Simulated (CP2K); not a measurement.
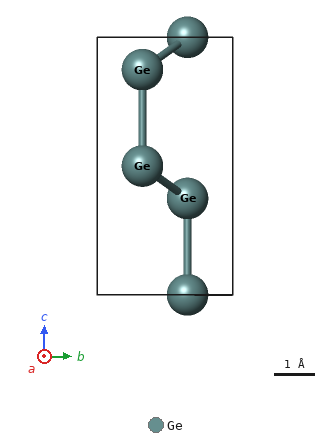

*The structure as given in the input (ball-and-stick view of the cell of the calculation, along the a axis). An atom can appear more than once, as a periodic image.*

Near neighbours in the periodic cell (some may lie outside the picture): Ge has 4 Ge at 2.45 to 2.47 Å.

**Ge: single-point calculation**

The run: single-point calculation of Ge (P6₃/mmc, 4 atoms in the cell). Method and program: with the settings of its input (CP2K 2026.2).

The structure was built on a prototype by a generator. The geometry comes from this level: r2SCAN. It belongs to a series of runs on one base structure; here: REL_CUTOFF = 30.

## Input file
```
&GLOBAL
 PROJECT run
 RUN_TYPE ENERGY_FORCE
 PRINT_LEVEL LOW
&END GLOBAL
&FORCE_EVAL
 METHOD QS
 STRESS_TENSOR ANALYTICAL
 &DFT
  BASIS_SET_FILE_NAME BASIS_MOLOPT
  POTENTIAL_FILE_NAME GTH_POTENTIALS
  &QS
   EXTRAPOLATION USE_GUESS
  &END QS
  &MGRID
   CUTOFF 350
   REL_CUTOFF 30
  &END MGRID
  &XC
   &XC_FUNCTIONAL PBE
   &END XC_FUNCTIONAL
  &END XC
  &KPOINTS
   SCHEME MONKHORST-PACK 5 5 3
   SYMMETRY F
   FULL_GRID F
  &END KPOINTS
  &SCF
   ADDED_MOS 10
   EPS_SCF 1e-6
   MAX_SCF 80
   &DIAGONALIZATION
   &END DIAGONALIZATION
   &MIXING
    METHOD BROYDEN_MIXING
    ALPHA 0.3
   &END MIXING
   &SMEAR
    METHOD FERMI_DIRAC
    ELECTRONIC_TEMPERATURE [K] 232
   &END SMEAR
   &PRINT
    &ITERATION_INFO
    &END ITERATION_INFO
   &END PRINT
  &END SCF
  &PRINT
   &BAND_STRUCTURE
    FILE_NAME bands.bs
    ADDED_MOS 6
    &KPOINT_SET
     UNITS B_VECTOR
     SPECIAL_POINT 0.00000000 0.00000000 0.00000000
     NPOINTS 0
    &END KPOINT_SET
    &KPOINT_SET
     UNITS B_VECTOR
     SPECIAL_POINT 0.50000000 0.00000000 0.00000000
     NPOINTS 0
    &END KPOINT_SET
    &KPOINT_SET
     UNITS B_VECTOR
     SPECIAL_POINT 0.33333333 0.33333333 0.00000000
     NPOINTS 0
    &END KPOINT_SET
    &KPOINT_SET
     UNITS B_VECTOR
     SPECIAL_POINT 0.00000000 0.00000000 0.50000000
     NPOINTS 0
    &END KPOINT_SET
    &KPOINT_SET
     UNITS B_VECTOR
     SPECIAL_POINT 0.50000000 0.00000000 0.50000000
     NPOINTS 0
    &END KPOINT_SET
    &KPOINT_SET
     UNITS B_VECTOR
     SPECIAL_POINT 0.33333333 0.33333333 0.50000000
     NPOINTS 0
    &END KPOINT_SET
    &KPOINT_SET
     UNITS B_VECTOR
     SPECIAL_POINT 0.00000000 0.00000000 0.05000000
     NPOINTS 0
    &END KPOINT_SET
    &KPOINT_SET
     UNITS B_VECTOR
     SPECIAL_POINT 0.00000000 0.00000000 0.15000000
     NPOINTS 0
    &END KPOINT_SET
   &END BAND_STRUCTURE
  &END PRINT
 &END DFT
 &SUBSYS
  &CELL
   A 3.99761521 0.00000000 0.00000000
   B -1.99880760 3.46203633 0.00000000
   C 0.00000000 0.00000000 6.59281952
  &END CELL
  &COORD
   SCALED
   Ge 0.33333333 0.66666667 0.00036960
   Ge 0.66666667 0.33333333 0.50036960
   Ge 0.33333333 0.66666667 0.37463040
   Ge 0.66666667 0.33333333 0.87463040
  &END COORD
  &KIND Ge
   BASIS_SET SZV-MOLOPT-SR-GTH
   POTENTIAL GTH-PBE
  &END KIND
 &END SUBSYS
 &PRINT
  &STRESS_TENSOR
  &END STRESS_TENSOR
  &FORCES
  &END FORCES
 &END PRINT
&END FORCE_EVAL
```

Run on 2 threads of Arm Neoverse V2, 112 GiB of memory available, shared host.

Run as:
```bash
cp2k.psmp -i run.inp
```

## The program's output
```
CP2K| version string:                                       CP2K version 2026.2
 CP2K|            -lib tblite libvori libbqb
 CP2K| Input file name                                                   run.inp

 GLOBAL| Force Environment number                                              1
 GLOBAL| Cholesky decomposition library                                ScaLAPACK
 GLOBAL| Direct generalized diagonalization requested                          F
 GLOBAL| Matrix multiplication library                                 ScaLAPACK

 GENERATE|  Preliminary Number of Bonds generated:                             0
 GENERATE|  Achieved consistency in connectivity generation.

 *******************************************************************************
 *******************************************************************************
 **                                                                           **
 **     #####                         ##              ##                      **
 **    ##   ##            ##          ##              ##                      **
 **   ##     ##                       ##            ######                    **
 **   ##     ##  ##   ##  ##   #####  ##  ##   ####   ##    #####    #####    **
 **   ##     ##  ##   ##  ##  ##      ## ##   ##      ##   ##   ##  ##   ##   **
 **   ##  ## ##  ##   ##  ##  ##      ####     ###    ##   ######   ######    **
 **    ##  ###   ##   ##  ##  ##      ## ##      ##   ##   ##       ##        **
 **     #######   #####   ##   #####  ##  ##  ####    ##    #####   ##        **
 **           ##                                                    ##        **
 **                                                                           **
 **                                                ... make the atoms dance   **
 **                                                                           **
 **                      J. Chem. Phys. 152, 194103 (2020)                    **
 **                                                                           **
 *******************************************************************************

 *** available. The full set of unoccupied MOs will be used. Use           ***
 *** 'ADDED_MOS -1' to always use all available MOs and to get rid of this ***
 *** warning.                                                              ***

 TOTAL NUMBERS AND MAXIMUM NUMBERS

  Total number of            - Atomic kinds:                                   1
                             - Atoms:                                          4
                             - Shell sets:                                     4
                             - Shells:                                         8
                             - Primitive Cartesian functions:                 16
                             - Cartesian basis functions:                     16
                             - Spherical basis functions:                     16

  Maximum angular momentum of the orbital basis functions:                     1

 SCF PARAMETERS         Density guess:                                    ATOMIC
                        --------------------------------------------------------
                        max_scf:                                              80
                        max_scf_history:                                       0
                        max_diis:                                              4
                        --------------------------------------------------------
                        eps_scf:                                        1.00E-06
                        eps_scf_history:                                0.00E+00
                        eps_diis:                                       1.00E-01
                        eps_eigval:                                     1.00E-05
                        --------------------------------------------------------
                        level_shift [a.u.]:                             0.000000
                        added MOs                                         8    0
                        --------------------------------------------------------
                        Mixing method:                            BROYDEN_MIXING
                                                charge density mixing in g-space
                        --------------------------------------------------------
                        Smear method:                                FERMI_DIRAC
                        Electronic temperature [K]:                        232.0
                        Electronic temperature [a.u.]:                  7.35E-04
                        Accuracy threshold:                             1.00E-10
                        --------------------------------------------------------
                        No outer SCF

 Extrapolation method: initial_guess

 Number of electrons:                                                         16
 Number of occupied orbitals:                                                  8
 Number of molecular orbitals:                                                16

 Number of orbital functions:                                                 16
 Number of independent orbital functions:                                     16

 SCF WAVEFUNCTION OPTIMIZATION

  ------------------------------------------------------------------------------
     1 NoMix/Diag. 0.30E+00    0.1     0.66647653       -15.1071271479 -1.51E+01
     2 Broy./Diag. 0.30E+00    0.1     0.00098669       -16.0238380351 -9.17E-01
     3 Broy./Diag. 0.30E+00    0.1     0.00384134       -15.6032696178  4.21E-01
     4 Broy./Diag. 0.30E+00    0.1     0.00019351       -15.5927773770  1.05E-02
     5 Broy./Diag. 0.30E+00    0.1     0.00048257       -15.5751997742  1.76E-02
     6 Broy./Diag. 0.30E+00    0.1     0.00000254       -15.5749537170  2.46E-04
     7 Broy./Diag. 0.30E+00    0.1     0.00000483       -15.5751814977 -2.28E-04
     8 Broy./Diag. 0.30E+00    0.1     0.00000009       -15.5751815027 -4.95E-09

  *** SCF run converged in     8 steps ***

  Electronic density on regular grids:        -15.9999999988        0.0000000012
  Core density on regular grids:               15.9999999946       -0.0000000054
  Total charge density on r-space grids:       -0.0000000043
  Total charge density g-space grids:          -0.0000000043

  Overlap energy of the core charge distribution:               0.00000003377662
  Self energy of the core charge distribution:                -33.43345680283001
  Core Hamiltonian energy:                                      8.74191024352129
  Hartree energy:                                              13.96570858170034
  Exchange-correlation energy:                                 -4.84934355742313
  Electronic entropic energy:                                  -0.00000000142793
  Fermi energy:                                                 0.21831527035117

  Total energy:                                               -15.57518150268278
  Total energy (extrapolated to T->0):                        -15.57518150196882

 KPOINTS| Band Structure Calculation
 KPOINTS| Number of k-point sets                                               8
 KPOINTS| Number of added MOs/bands                                            6
 KPOINTS| Number of k-points in set    1                                       1
 KPOINTS| In units of b-vector [2pi/Bohr]
 KPOINTS| Special point     1 not specifi     0.000000     0.000000     0.000000
 KPOINTS| Time for k-point line                                            0.001
 KPOINTS| Number of k-points in set    2                                       1
 KPOINTS| In units of b-vector [2pi/Bohr]
 KPOINTS| Special point     1 not specifi     0.500000     0.000000     0.000000
 KPOINTS| Time for k-point line                                            0.001
 KPOINTS| Number of k-points in set    3                                       1
 KPOINTS| In units of b-vector [2pi/Bohr]
 KPOINTS| Special point     1 not specifi     0.333333     0.333333     0.000000
 KPOINTS| Time for k-point line                                            0.001
 KPOINTS| Number of k-points in set    4                                       1
 KPOINTS| In units of b-vector [2pi/Bohr]
 KPOINTS| Special point     1 not specifi     0.000000     0.000000     0.500000
 KPOINTS| Time for k-point line                                            0.001
 KPOINTS| Number of k-points in set    5                                       1
 KPOINTS| In units of b-vector [2pi/Bohr]
 KPOINTS| Special point     1 not specifi     0.500000     0.000000     0.500000
 KPOINTS| Time for k-point line                                            0.001
 KPOINTS| Number of k-points in set    6                                       1
 KPOINTS| In units of b-vector [2pi/Bohr]
 KPOINTS| Special point     1 not specifi     0.333333     0.333333     0.500000
 KPOINTS| Time for k-point line                                            0.001
 KPOINTS| Number of k-points in set    7                                       1
 KPOINTS| In units of b-vector [2pi/Bohr]
 KPOINTS| Special point     1 not specifi     0.000000     0.000000     0.050000
 KPOINTS| Time for k-point line                                            0.001
 KPOINTS| Number of k-points in set    8                                       1
 KPOINTS| In units of b-vector [2pi/Bohr]
 KPOINTS| Special point     1 not specifi     0.000000     0.000000     0.150000
 KPOINTS| Time for k-point line                                            0.001

 ENERGY| Total FORCE_EVAL ( QS ) energy [hartree]            -15.575181690495720

 FORCES| Atomic forces [hartree/bohr]
 FORCES|   Atom     x               y               z               |f|
 FORCES|      1 -1.13248589E-07  6.68906349E-08  8.53067042E-04   8.53067052E-04
 FORCES|      2  6.35581219E-08 -3.82120569E-08  8.53328795E-04   8.53328798E-04
 FORCES|      3 -1.15023056E-07  6.80935602E-08 -8.53285498E-04   8.53285508E-04
 FORCES|      4  6.79186227E-08 -4.08875438E-08 -8.53163512E-04   8.53163516E-04
 FORCES| Sum    -9.67949009E-08  5.58845943E-08 -5.31736381E-08
 FORCES| Total atomic force                                       1.23773085E-07

 STRESS| Analytical stress tensor [bar]
 STRESS|                        x                   y                   z
 STRESS|      x       -2.25886820321E+04  -1.04740186565E+00  -1.10953118386E-03
 STRESS|      y       -1.04740186565E+00  -2.25898812409E+04   6.39966768413E-04
 STRESS|      z       -1.10953118386E-03   6.39966768413E-04  -2.78398695295E+04
 STRESS| 1/3 Trace                                            -2.43394776009E+04
 STRESS| Determinant                                          -1.42060073363E+13

 STRESS| Eigenvectors and eigenvalues of the analytical stress tensor [bar]
 STRESS|                        1                   2                   3
 STRESS| Eigenvalues  -2.78398695295E+04  -2.25904885235E+04  -2.25880747496E+04
 STRESS|      x           0.000000211267      0.501587967212      0.865106647268
 STRESS|      y          -0.000000121857      0.865106647268     -0.501587967212
 STRESS|      z           1.000000000000     -0.000000000550     -0.000000243890
```

## Summary

- outcome: converged
- space group (tolerance 0.01 Å): P6₃/mmc (194)
- electrons treated: 16
- free energy: −423.8223 eV
- band gap: 0.53 eV
- pressure: −2.43 GPa
- largest force (length of the vector): 0.044 eV/Å
- wall time: 1.6 s (CPU time 2.7 s)
- peak memory: 0.22 GiB

## Notes

Settings chosen away from the usual ones: REL_CUTOFF = 30.
